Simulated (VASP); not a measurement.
System: rocksalt MgSe, space group Fm-3m (No. 225), 2 atoms in the primitive cell.

```cif
data_structure
_symmetry_space_group_name_H-M 'P 1'
_symmetry_Int_Tables_number 1
_cell_length_a 3.8919
_cell_length_b 3.8919
_cell_length_c 3.8919
_cell_angle_alpha 60.000
_cell_angle_beta 60.000
_cell_angle_gamma 60.000
_cell_volume 41.69
loop_
_atom_site_label
_atom_site_type_symbol
_atom_site_fract_x
_atom_site_fract_y
_atom_site_fract_z
_atom_site_occupancy
Mg1 Mg 0.00000 0.00000 0.00000 1
Se1 Se 0.50000 0.50000 0.50000 1
```

Level of theory: PBE, VASP PAW PBE potentials, release 64 (Mg, Se), no spin polarisation, no spin-orbit coupling, 8×8×8 k mesh, 700 eV cutoff; code VASP.

What does the calculation give for the electronic structure? The path is Γ–X–W–K–Γ–L–U–W–L–K|U–X.

The material is gapped. The gap along this path is 1.75 eV and indirect, from the valence-band top at Γ to the conduction-band bottom at X; the smallest direct gap is 2.41 eV, at Γ. Three bands meet at the valence-band top at Γ: it is triply degenerate (spin aside). The direct gaps are 4.38 eV at U, 4.38 eV at K and 4.34 eV at L.

Spin-orbit coupling is left out, which matters for Se. LDA, GGA and most meta-GGA functionals understate gaps.

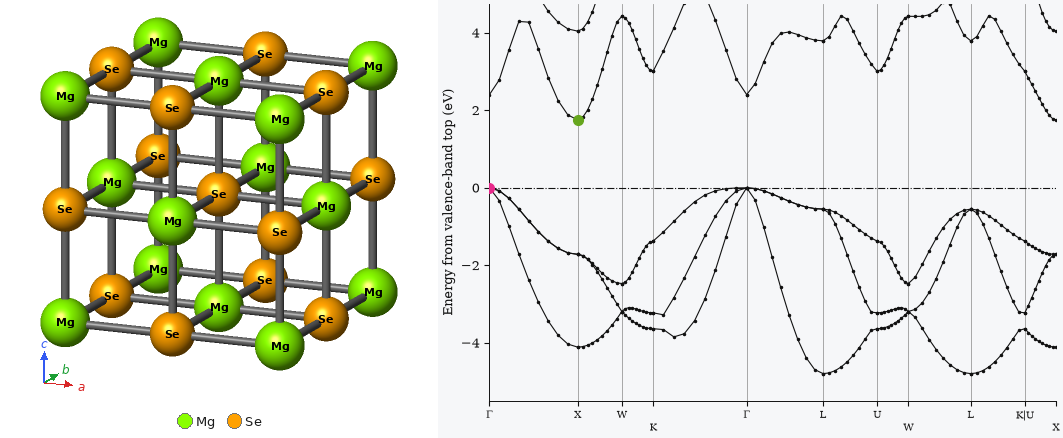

Band structure, beside the structure. Energies are counted from the top of the valence band.

The PBE band structure behind this (2 atoms in its input) took 20 s on one MPI rank of Intel Xeon Platinum 8488C (Sapphire Rapids). The command was `mpirun -np 1 vasp_std > vasp.out`. The host was shared with other jobs.
